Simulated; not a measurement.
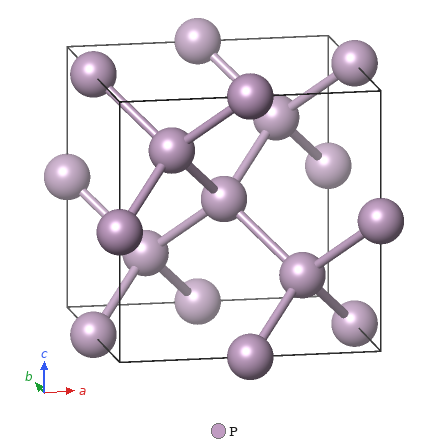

System: P, space group Fd-3m (No. 227). The picture shows the conventional cell.

Structure:
```
CELL_PARAMETERS angstrom
0.00000 2.85738 2.85738
2.85738 0.00000 2.85738
2.85738 2.85738 0.00000
ATOMIC_POSITIONS crystal
P 0.12500 0.12500 0.12500
P 0.87500 0.87500 0.87500
```

How it was computed, with an electronic-structure code: plane-wave DFT, scalar-relativistic PAW made under PBE with cores redone for the functional, no dispersion; the given relaxed cell is scaled uniformly, energy at zero smearing counts from the unscaled cell, pressure at the given Fermi-Dirac smearing is positive in compression. Level: BLYP, no spin polarisation.

wave cutoff 420 eV; smearing width 0.1 eV; k mesh 11×11×11.

V(given) is 23.33 Å³/atom.

Describe the result: the energy change per atom and pressure against V/V(given). The V/V(given) takes the values 0.88, 0.92, 0.96, 1.00, 1.04, 1.08, 1.12.

A third-order Birch–Murnaghan fit gives V0 = 23.26 Å³/atom, B0 = 40.4 GPa. The energy change per atom is 46.06 meV at V/V(given) 0.88 and 39.02 meV at 1.12; the lowest computed point is at V/V(given) 1.00 (0.00 meV). The pressure falls from 5.78 GPa at V/V(given) 0.88 to −3.97 GPa at 1.12, and changes sign near 1.00.

```
V/V(given)  energy change per atom (meV)  pressure (GPa)
      0.88                         46.06            5.78
      0.92                         19.16            3.55
      0.96                          4.22            1.60
      1.00                          0.00           -0.12
      1.04                          5.26           -1.61
      1.08                         18.69           -2.89
      1.12                         39.02           -3.97
```

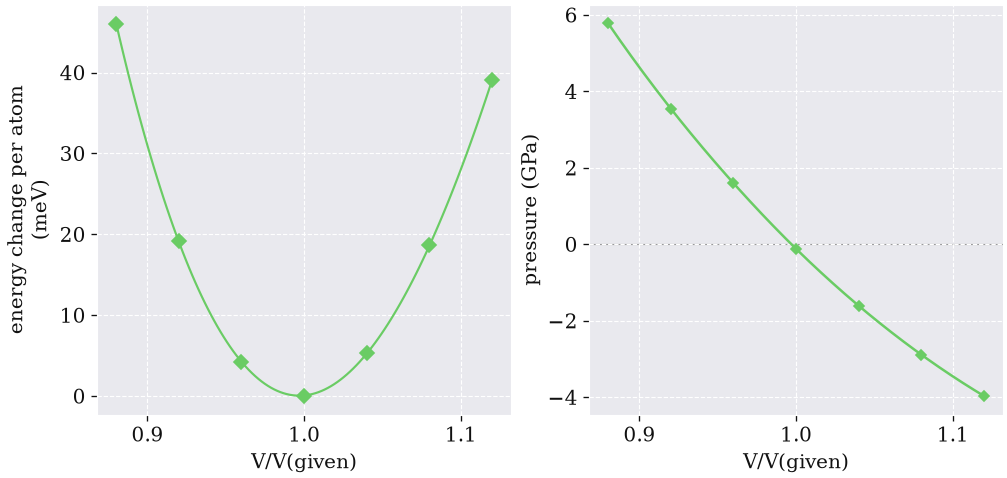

Cost: 7 timed runs behind this (BLYP equation of state; inputs of 2 atoms) needed 0.73 to 1.1 s of wall time each (median 0.8 s), on 2 threads (processor not recorded). The program was a development build.
